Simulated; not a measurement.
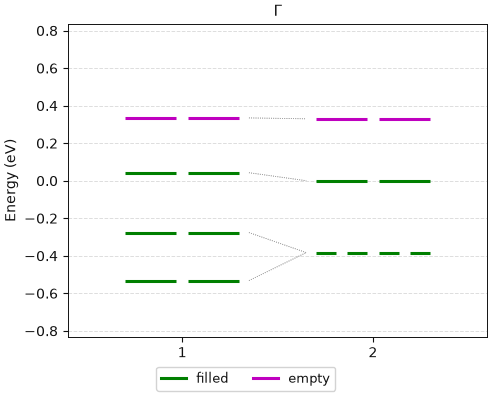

Levels at Γ, each bar one state with spin counted. Zero is the valence top without spin-orbit coupling, and the two sets are aligned on the mean of the six top valence states at Γ.

System: tetragonally strained zincblende GaAs, space group I-4m2 (No. 119), 2 atoms in the primitive cell, relaxed with r2SCAN, then under +4 % epitaxial xy strain; a = 4.167 Å, c = 5.468 Å (tetragonal axes). Run without spin-orbit coupling: r2SCAN, built-in PAW set, 8×8×8 k mesh, 500 eV cutoff, Fermi-Dirac smearing of 0.02 eV. Run with it: r2SCAN, built-in PAW set, 8×8×8 k mesh, 500 eV cutoff, Fermi-Dirac smearing of 0.02 eV. Neither carries moments.

Q: Which column includes spin-orbit coupling?

A: Column 1: it splits levels that are degenerate in column 2.

Q: What happens to the direct gaps?

A: The vertical gap goes from 0.33 to 0.29 eV at Γ.

Q: And the smallest gap over all k points computed?

A: It narrows from 0.33 eV (valence top at Γ, conduction bottom at Γ) to 0.29 eV.

The PAW data sets were made with another functional. LDA, GGA and most meta-GGA functionals understate gaps.

Time and hardware: of two timed runs behind this (inputs of 2 atoms), the shorter took 4.9 s of wall time and the longer 5.5 s, on 2 threads of AMD EPYC 7R13 (Zen 3), plus one NVIDIA H100 GPU for one of the runs. Among them: r2SCAN single point, 5.5 s on 2 threads. The hosts were shared, so the times are rough. The program was a development build.
